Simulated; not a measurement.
# Two runs on Rh

System: Rh (P6₃/mmc, 2 atoms in the cell).
Method of run 1: DFT, PBE, plane waves (420 eV) with PAW, scalar-relativistic, spin-polarised.

Text and figures count atoms from 1; the logs count them from 0 in places.

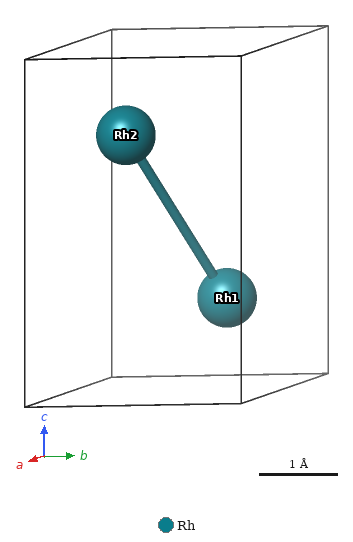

**Figure 1.** The structure as given in the input (ball-and-stick view of the cell of the calculation, seen slightly off an axis; atoms are numbered from 1 in the order of the input).

**Input, run 1**
```yaml
crystal:
  lattice:
    - [2.8275747667, 0.0, 0.0]
    - [-1.4137873833, 2.4487515791, 0.0]
    - [0.0, 0.0, 4.5628550137]
  atoms:
    - { symbol: Rh, position: [0.3333333333, 0.6666666667, 0.25], spin: 1.0 }
    - { symbol: Rh, position: [0.6666666667, 0.3333333333, 0.75], spin: 1.0 }
hamiltonian:
  xc: pbe
  pseudopotentials:
    kind: paw
    paw:
      Rh: "pseudopotentials/Rh.paw"
basis:
  ecutwfc: 420
  fft_grid_basis: typed
kpoints:
  mp_grid: { grid: [22, 22, 12], shift: [0, 0, 0] }
magnetization:
  spin_polarized: true
scf:
  occupations: { method: fermi_dirac, width: 0.05 }
output:
  stress: true
  write_density: true
  write_potential: true
  elf: true
  volumetric_format: npy
```

Hardware: 2 threads of an x86-64 CPU, shared host.

**Output, shortened to warnings, some set-up lines, iterations and results (run 1)**
```
WARN: the starting moments were not kept: the SCF closed with an absolute magnetisation of 4.8e-7 μB, where they sum to 2 μB in size (2 sites). That is at most 0.1 of that sum. Measured as dr2_m measures the in/out step, that magnetisation stands 7.4e-14 eV from none, at or under the dr2_threshold of 1.0e-7 eV: it is no larger than a step whose dr2_m would equal this threshold. The system may …
Basis set: ecut = 420 eV, 615 PW (Γ)
Symmetry: 24 space group operations
k-points: 364 of 5808
Initial density: superposition of atomic densities (chi_scale 0.1, normalization cell)
[...]
SCF iter   1: F=—  HF=-12806.568705 eV  |F-HF|=—  |Δ(HF+E_count)|=         —  Δρ=7.99e-2 (↑7.99e-2 ↓2.96e-2)  dr2=2.93e0  dr2_m=4.11e-1  M=0.538 μB ∫|m|=0.538 μB  β_m=0.30  …
SCF iter   2: F=—  HF=-12805.840144 eV  |F-HF|=—  |Δ(HF+E_count)|=   7.29e-1  Δρ=5.36e-2 (↑5.36e-2 ↓2.02e-2)  dr2=1.19e0  dr2_m=2.20e-1  M=0.486 μB ∫|m|=0.488 μB  β_m=0.57  …
SCF iter   3: F=—  HF=-12805.468256 eV  |F-HF|=—  |Δ(HF+E_count)|=   3.72e-1  Δρ=1.16e-2 (↑1.06e-2 ↓1.16e-2)  dr2=2.10e-2  dr2_m=2.35e-2  M=0.259 μB ∫|m|=0.271 μB  β_m=0.78  …
SCF iter   4: F=—  HF=-12805.460838 eV  |F-HF|=—  |Δ(HF+E_count)|=   7.42e-3  Δρ=2.26e-3 (↑2.26e-3 ↓1.62e-3)  dr2=4.70e-4  dr2_m=7.91e-4  M=0.055 μB ∫|m|=0.066 μB  β_m=0.89  …
SCF iter   5: F=—  HF=-12805.460039 eV  |F-HF|=—  |Δ(HF+E_count)|=   7.98e-4  Δρ=1.16e-3 (↑1.15e-3 ↓1.16e-3)  dr2=2.44e-5  dr2_m=3.67e-4  M=0.035 μB ∫|m|=0.041 μB  β_m=0.95  …
SCF iter   6: F=—  HF=-12805.460015 eV  |F-HF|=—  |Δ(HF+E_count)|=   2.44e-5  Δρ=1.17e-4 (↑1.02e-4 ↓1.17e-4)  dr2=5.47e-6  dr2_m=8.81e-7  M=0.002 μB ∫|m|=0.002 μB  β_m=0.97  …
SCF iter   7: F=—  HF=-12805.460022 eV  |F-HF|=—  |Δ(HF+E_count)|=   7.23e-6  Δρ=3.43e-5 (↑2.44e-5 ↓3.43e-5)  dr2=5.22e-7  dr2_m=5.05e-8  M=0.000 μB ∫|m|=0.001 μB  β_m=0.99  …
SCF iter   8: F=—  HF=-12805.460022 eV  |F-HF|=—  |Δ(HF+E_count)|=   2.12e-7  Δρ=1.02e-5 (↑9.34e-6 ↓1.02e-5)  dr2=9.29e-8  dr2_m=6.42e-11  M=-0.000 μB ∫|m|=0.000 μB  β_m=0.99 …
SCF iter   9: F=—  HF=-12805.460022 eV  |F-HF|=—  |Δ(HF+E_count)|=   2.29e-8  Δρ=1.21e-6 (↑1.21e-6 ↓1.19e-6)  dr2=9.17e-10  dr2_m=1.05e-10  M=0.000 μB ∫|m|=0.000 μB  β_m=1.00 …
SCF iter  10: F=—  HF=-12805.460022 eV  |F-HF|=—  |Δ(HF+E_count)|=  7.55e-10  Δρ=3.02e-7 (↑3.02e-7 ↓2.99e-7)  dr2=5.87e-11  dr2_m=2.29e-13  M=-0.000 μB ∫|m|=0.000 μB  …
SCF iter  11: F=-12805.460022 eV  HF=-12805.460022 eV  |F-HF|=5.46e-12  |Δ(HF+E_count)|=  3.64e-12  Δρ=1.26e-7 (↑1.26e-7 ↓1.23e-7)  dr2=7.50e-12  dr2_m=6.83e-15  M=-0.000 μB …
SCF 1 converged in 11 iterations: F = -12805.460022 eV  dr2 = 7.50e-12
WARN: the starting moments were not kept: the SCF closed with an absolute magnetisation of 4.8e-7 μB, where they sum to 2 μB in size (2 sites). That is at most 0.1 of that sum. Measured as dr2_m measures the in/out step, that magnetisation stands 7.4e-14 eV from none, at or under the dr2_threshold …
SCF converged after 11 iterations
Magnetization: -0.0000 μB (17.0000 up, 17.0000 down)
Absolute magnetization: 0.0000 μB (∫|ρ↑−ρ↓|, with the PAW one-centre terms)
Spin contamination: 0.0000 ħ² per cell (⟨S²⟩ above its minimum at these occupations)
Per-site moments (μB) at R_I (Å): [(-2.2352708729707323e-7, 1.157205590868779), (-2.2352708726726098e-7, 1.157205590868779)]
Free energy (F): -12805.460022 eV
Harris-Foulkes:  -12805.460022 eV  (|F-HF|=5.46e-12)
Internal energy: -12805.425855 eV  (E = F + TS)
E sigma→0 (E₀):  -12805.442939 eV
Entropy (-TS):   -0.034167 eV (-17.084 meV/atom)
Fermi energy:    18.752064 eV
--- Per-component energies (eV) ---
  E_band       = -280.045580
  E_kinetic    = 1139.153817
  E_local      = -3466.079331  (includes V_loc(G=0)·N_el)
  E_nonlocal   = 710.000065
  E_hartree    = 1215.925013
  E_xc         = -440.557058
  E_vxc        = -552.688112  (∫ρ·V_xc dr)
  E_paw        = -7173.827596  (= ΣΔE_a)
  E_vpaw       = -542.283815  (= ΣTr[D̂ρ^β])
[...]
```

The input of run 2 differs as follows (lines with − go, lines with + come):
```diff
-    - [2.8275747667, 0.0, 0.0]
-    - [-1.4137873833, 2.4487515791, 0.0]
-    - [0.0, 0.0, 4.5628550137]
+    - [2.758581819, 0.0, 0.0]
+    - [-1.3792909095, 2.3890019337, 0.0]
+    - [0.0, 0.0, 4.4515211521]
```

How does run 2 compare with run 1?

With the same functional and potentials, run 2 lies 111.2 meV per atom lower. The pressure goes from −21.45 to −9.06 GPa. The volume per atom goes from 15.80 to 14.67 Å³. The cell is scaled evenly with the atoms at fixed fractional positions, so −ΔP/Δ ln V estimates the bulk modulus midway between the two volumes: about 170 GPa. The SCF takes 10 iterations against 11. The plane waves at Γ go from 615 to 573.

**Output, shortened to warnings, some set-up lines, iterations and results (run 2)**
```
WARN: the starting moments were not kept: the SCF closed with an absolute magnetisation of 4.6e-6 μB, where they sum to 2 μB in size (2 sites). That is at most 0.1 of that sum. Measured as dr2_m measures the in/out step, that magnetisation stands 6.5e-12 eV from none, at or under the dr2_threshold of 1.0e-7 eV: it is no larger than a step whose dr2_m would equal this threshold. The system may …
Basis set: ecut = 420 eV, 573 PW (Γ)
Symmetry: 24 space group operations
k-points: 364 of 5808
Initial density: superposition of atomic densities (chi_scale 0.1, normalization cell)
[...]
SCF iter   1: F=—  HF=-12807.012798 eV  |F-HF|=—  |Δ(HF+E_count)|=         —  Δρ=8.85e-2 (↑8.85e-2 ↓3.26e-2)  dr2=3.01e0  dr2_m=5.10e-1  M=0.408 μB ∫|m|=0.408 μB  β_m=0.30  …
SCF iter   2: F=—  HF=-12806.143477 eV  |F-HF|=—  |Δ(HF+E_count)|=   8.69e-1  Δρ=5.98e-2 (↑5.98e-2 ↓2.27e-2)  dr2=1.23e0  dr2_m=2.73e-1  M=0.354 μB ∫|m|=0.354 μB  β_m=0.57  …
SCF iter   3: F=—  HF=-12805.687226 eV  |F-HF|=—  |Δ(HF+E_count)|=   4.56e-1  Δρ=1.03e-2 (↑9.65e-3 ↓1.03e-2)  dr2=9.69e-3  dr2_m=2.09e-2  M=0.142 μB ∫|m|=0.149 μB  β_m=0.79  …
SCF iter   4: F=—  HF=-12805.683661 eV  |F-HF|=—  |Δ(HF+E_count)|=   3.57e-3  Δρ=2.53e-3 (↑2.53e-3 ↓1.09e-3)  dr2=1.92e-3  dr2_m=3.32e-4  M=0.024 μB ∫|m|=0.031 μB  β_m=0.81  …
SCF iter   5: F=—  HF=-12805.682438 eV  |F-HF|=—  |Δ(HF+E_count)|=   1.22e-3  Δρ=9.36e-4 (↑4.11e-4 ↓9.36e-4)  dr2=9.93e-5  dr2_m=1.15e-4  M=0.012 μB ∫|m|=0.015 μB  β_m=0.91  …
SCF iter   6: F=—  HF=-12805.682450 eV  |F-HF|=—  |Δ(HF+E_count)|=   1.20e-5  Δρ=2.99e-4 (↑2.61e-4 ↓2.99e-4)  dr2=7.66e-5  dr2_m=3.49e-7  M=-0.001 μB ∫|m|=0.001 μB  β_m=0.80  …
SCF iter   7: F=—  HF=-12805.682424 eV  |F-HF|=—  |Δ(HF+E_count)|=   2.57e-5  Δρ=8.30e-5 (↑7.85e-5 ↓8.30e-5)  dr2=6.60e-6  dr2_m=2.91e-8  M=-0.000 μB ∫|m|=0.000 μB  β_m=0.89  …
SCF iter   8: F=—  HF=-12805.682421 eV  |F-HF|=—  |Δ(HF+E_count)|=   2.46e-6  Δρ=1.07e-5 (↑1.07e-5 ↓5.69e-6)  dr2=5.08e-8  dr2_m=3.81e-9  M=0.000 μB ∫|m|=0.000 μB  β_m=0.89  …
SCF iter   9: F=—  HF=-12805.682421 eV  |F-HF|=—  |Δ(HF+E_count)|=   8.05e-9  Δρ=1.97e-6 (↑1.97e-6 ↓7.18e-7)  dr2=1.01e-9  dr2_m=2.54e-10  M=0.000 μB ∫|m|=0.000 μB  β_m=0.94  …
SCF iter  10: F=-12805.682421 eV  HF=-12805.682421 eV  |F-HF|=9.09e-12  |Δ(HF+E_count)|=  2.67e-10  Δρ=2.34e-7 (↑2.34e-7 ↓2.18e-7)  dr2=1.45e-11  dr2_m=9.53e-13  M=0.000 μB …
SCF 1 converged in 10 iterations: F = -12805.682421 eV  dr2 = 1.45e-11
WARN: the starting moments were not kept: the SCF closed with an absolute magnetisation of 4.6e-6 μB, where they sum to 2 μB in size (2 sites). That is at most 0.1 of that sum. Measured as dr2_m measures the in/out step, that magnetisation stands 6.5e-12 eV from none, at or under the dr2_threshold …
SCF converged after 10 iterations
Magnetization: 0.0000 μB (17.0000 up, 17.0000 down)
Absolute magnetization: 0.0000 μB (∫|ρ↑−ρ↓|, with the PAW one-centre terms)
Spin contamination: 0.0000 ħ² per cell (⟨S²⟩ above its minimum at these occupations)
Per-site moments (μB) at R_I (Å): [(2.1002854947067225e-6, 1.1289697239268706), (2.1002854947891566e-6, 1.1289697239268706)]
Free energy (F): -12805.682421 eV
Harris-Foulkes:  -12805.682421 eV  (|F-HF|=9.09e-12)
Internal energy: -12805.652653 eV  (E = F + TS)
E sigma→0 (E₀):  -12805.667537 eV
Entropy (-TS):   -0.029768 eV (-14.884 meV/atom)
Fermi energy:    20.685159 eV
--- Per-component energies (eV) ---
  E_band       = -223.059011
  E_kinetic    = 1143.130577
  E_local      = -3286.178317  (includes V_loc(G=0)·N_el)
  E_nonlocal   = 709.440875
  E_hartree    = 1153.931624
  E_xc         = -442.381004
  E_vxc        = -555.196925  (∫ρ·V_xc dr)
  E_paw        = -7173.755167  (= ΣΔE_a)
  E_vpaw       = -542.120199  (= ΣTr[D̂ρ^β])
[...]
```

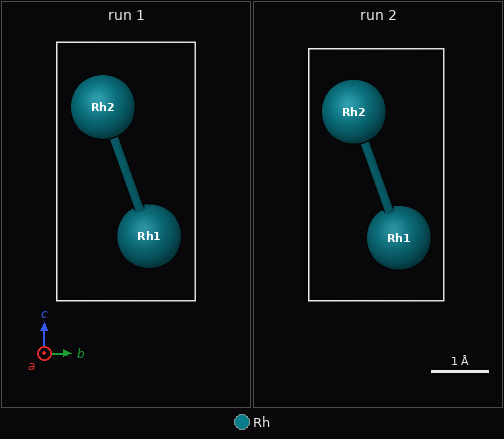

**Figure 2.** The two input geometries at one scale (ball-and-stick view of the cell of the calculation, along the a axis). No atom moves by more than 0.005 Å relative to the cell. The drawn cell changes as follows: a = b 2.828 → 2.759 Å (−2.4 %), c 4.563 → 4.452 Å (−2.4 %); the volume changes by −7.1 %. Among the contacts that change: Rh1–Rh1 2.828 → 2.759 Å, Rh1–Rh2 2.805 → 2.737 Å.

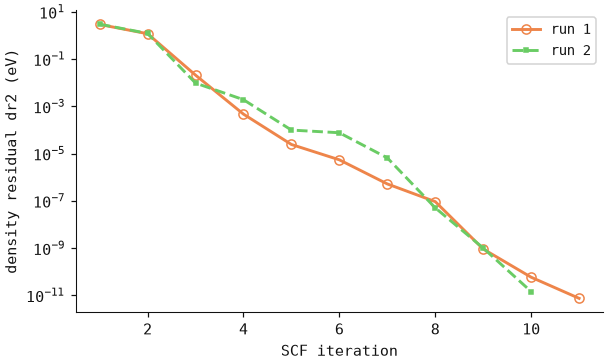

**Figure 3.** Convergence of the two runs: density residual dr2 against the SCF iteration. Run 1 takes 11 iterations in all, and run 2 takes 10.

**The two runs side by side**

```tsv
quantity	run 1	run 2
outcome	converged	converged
free energy per atom (eV)	−6402.7300	−6402.8412
energy per atom, smearing taken to zero (eV)	−6402.7215	−6402.8338
net moment of the cell (μB)	0.00	0.00
absolute moment of the cell (μB)	0.00	0.00
pressure (GPa)	−21.45	−9.06
volume per atom (Å³)	15.80	14.67
SCF iterations	11	10
irreducible k-points	364	364
plane waves at Γ	615	573
wall time (shared host)	20 s	16 s
```

For both runs: Warnings: starting moments were lost or changed. For run 1: The cell is under a tension of 21 GPa at this level, so it is not at its volume of zero pressure. For run 2: The cell is under a tension of 9.1 GPa at this level, so it is not at its volume of zero pressure.
